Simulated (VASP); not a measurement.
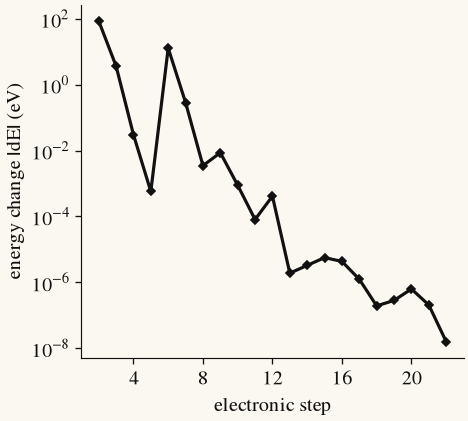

The plot shows the electronic steps of a calculation: energy change |dE|.

BaO (2 atoms in the cell), run with VASP.

INCAR
```
ENCUT = 520.000000
SIGMA = 0.010000
EDIFF = 1.00e-07
PREC = Accurate
IBRION = -1
ISIF = 2
ISMEAR = 0
NBANDS = 15
NSW = 0
LASPH = .TRUE.
LCHARG = .FALSE.
LWAVE = .FALSE.
LREAL = .FALSE.
ALGO = Fast
METAGGA = MS2
NELM = 83
```

KPOINTS
```
KPOINTS created by Atomic Simulation Environment
0
Gamma
8 8 8
0 0 0
```

POSCAR
```
Ba O
 1.0000000000000000
     0.0000000000000000    2.7996621084000002    2.7996621084000002
     2.7996621084000002    0.0000000000000000    2.7996621084000002
     2.7996621084000002    2.7996621084000002    0.0000000000000000
 Ba  O
   1   1
Cartesian
  0.0000000000000000  0.0000000000000000  0.0000000000000000
  2.7996621084000002  2.7996621084000002  2.7996621084000002
```

**Did the calculation converge?**

The run converged; it took 22 steps. The energy change falls unevenly and jumps up by a factor of two or more 4 times on the way down, most sharply at step 6 (by about 4 orders of magnitude). The jump at step 6 comes where the charge density, held fixed for the first 5 steps, starts to be updated.

Time and hardware: the VASP run behind this (2 atoms in its input) needed 1.8 min of wall time on one MPI rank of Intel Xeon Platinum 8488C. Command: `mpirun -np 1 vasp_std`. The host was shared, so the time is rough.
